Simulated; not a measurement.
Si7Ge

Input

```
crystal:
  lattice:
    - [3.8902522284, 2.2460381713, 6.351736551]
    - [-3.8902522284, 2.2460381713, 6.351736551]
    - [0.0, -4.4920763426, 6.351736551]
  atoms:
    - { symbol: Si, position: [0.5624350867, 0.5624350867, 0.5624350867] }
    - { symbol: Si, position: [0.4375649133, 0.4375649133, 0.4375649133] }
    - { symbol: Si, position: [0.562465386, 0.0626672463, 0.562465386] }
    - { symbol: Si, position: [0.437534614, 0.9373327537, 0.437534614] }
    - { symbol: Si, position: [0.562465386, 0.562465386, 0.0626672463] }
    - { symbol: Si, position: [0.437534614, 0.437534614, 0.9373327537] }
    - { symbol: Si, position: [0.0626672463, 0.562465386, 0.562465386] }
    - { symbol: Si, position: [0.9373327537, 0.437534614, 0.437534614] }
    - { symbol: Si, position: [0.0640451649, 0.5578558037, 0.0640451649] }
    - { symbol: Si, position: [0.0640451649, 0.0640451649, 0.5578558037] }
    - { symbol: Si, position: [0.5578558037, 0.0640451649, 0.0640451649] }
    - { symbol: Si, position: [0.9359548351, 0.9359548351, 0.4421441963] }
    - { symbol: Si, position: [0.4421441963, 0.9359548351, 0.9359548351] }
    - { symbol: Si, position: [0.9359548351, 0.4421441963, 0.9359548351] }
    - { symbol: Ge, position: [0.9358630656, 0.9358630656, 0.9358630656] }
    - { symbol: Ge, position: [0.0641369344, 0.0641369344, 0.0641369344] }
basis:
  ecutwfc: 420
kpoints:
  mp_grid: { grid: [6, 6, 6] }
  band_path:
    path:
      - [[0.0, 0.0, 0.0], [0.5, 0.5, 0.5], [0.74997327, 0.25002673, 0.5]]
      - [[0.5, -0.25002673, 0.25002673], [0.5, 0.0, 0.0], [0.0, 0.0, 0.0], [0.37501337, -0.37501337, 0.0]]
      - [[0.62498663, 0.0, 0.37501337], [0.5, 0.0, 0.5], [0.0, 0.0, 0.0]]
    npoints: 10
hamiltonian:
  xc: pbe
scf:
  occupations: { method: gaussian, width: 0.02 }
  n_extra_bands: 40
output:
  forces: true
  stress: true
  eigenvalues: true
  populations: true
  dos: { projected: true, de: 0.02, nscf_kmesh: { grid: [9, 9, 9] } }
  bader: false
  write_density: true
  write_potential: true
  elf: true
  volumetric_format: npy
```

Run with:

```sh
dft run input.yaml --threads 1 --pin off --max-ram 2560MiB --backend cpu --events-out ev --progress --plain --runs-dir out
```

Below, planes, directions and counts refer to the conventional cell (a = 7.78 Å, b = 7.78 Å, c = 19.06 Å, α = 90.00°, β = 90.00°, γ = 120.00°).

Space group R-3m; a generated structure, not necessarily the stable one.

The calculation used an electronic-structure code, DFT PBE, scalar-relativistic, plane waves, PAW.

Core electrons are frozen (PAW), and the valence fields are smoothed inside the atomic spheres.

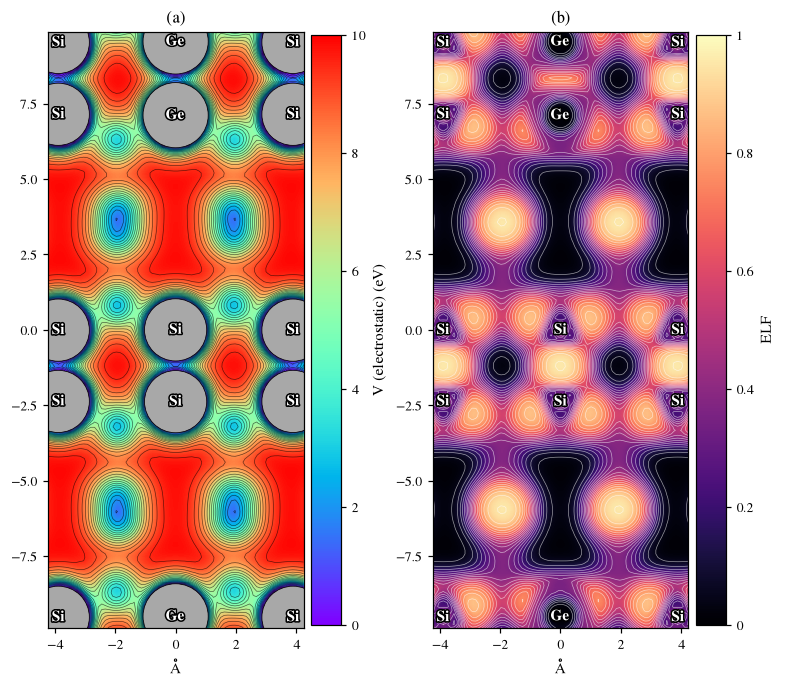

Figure 1. (a) electrostatic potential energy of an electron; (b) electron localisation function on the (100) plane of the conventional cell. Grey discs cover the atomic cores in the potential map.

### Describe what can be read from this map.

The plane passes through Si and Ge nuclei. Si–Si (2.38 Å): the ELF peaks at about 0.95 between the atoms, as expected for a shared electron pair. Ge–Ge (2.44 Å): the ELF peaks at about 0.75 between the atoms; a shared electron pair. Outside the cores the potential energy rises away from the atoms and is highest about 2.4 Å from the nearest atoms; its zero is arbitrary.

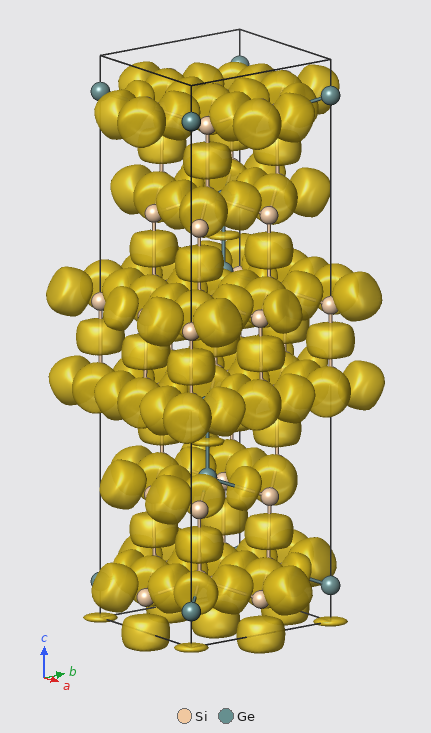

Figure 2. Isosurface of the electron localisation function at 0.7 (yellow), seen slightly off an axis. Core shells and regions of very low density are left out. Sticks mark near contacts.

### What do the ELF domains correspond to?

The surface consists of three regions between bonded Ge–Ge atoms (shared pairs), 18 regions between bonded Ge–Si atoms (shared pairs) and 75 regions between bonded Si–Si atoms (shared pairs), counted in one cell of 48 atoms. Any copies at cell faces, edges or corners count once. Profiles from the grid: Si–Si (2.36 Å): the ELF peaks at about 0.95 between the atoms; localised, covalent bonding. Si–Ge (2.40 Å): the ELF peaks at about 0.95 between the atoms, as expected for localised, covalent bonding.

### Metal or insulator at this level of theory?

It is gapped, with a Kohn–Sham gap of 0.54 eV at the computed k-points, an upper bound to the gap of this method.

Cost: the PBE single point behind this (16 atoms in its input) took 7.8 min of wall time on one thread of Intel Xeon at 2.5 GHz (Skylake/Cascade Lake), with a peak memory of 1.5 GiB. The host was shared, so the time is rough. The program was a development build.
